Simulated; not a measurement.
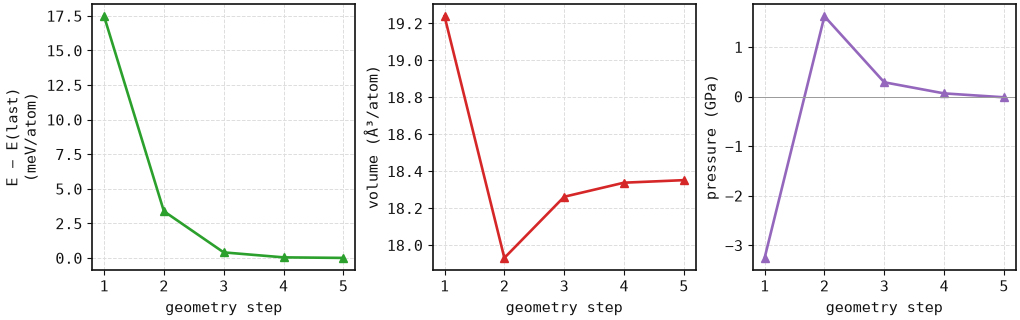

History of a geometry optimisation. Ge (P6_3/mmc, 2 atoms in the cell); DFT, PBEsol, plane waves (420 eV) with PAW, scalar-relativistic; 12×12×7 k-mesh, Fermi–Dirac smearing of 0.1 eV. Atoms and cell relax. A closing SCF on a freshly chosen basis isn't drawn.

The optimisation met its thresholds at geometry 5, counting the start as the first. The energy fell by about 17 meV/atom from the first step to the last. All forces vanish by symmetry, so only the cell moves. The volume shrinks from 19.2 to 18.4 Å³ per atom (−5 %), overshooting to 17.9 at step 2, as the pressure goes from −3.3 GPa to about 0 GPa.

Cost: the PBEsol relaxation behind this (2 atoms in its input) needed 6.6 s of wall time on 2 threads of Arm Neoverse V2. The host was shared, and the program was a development build.
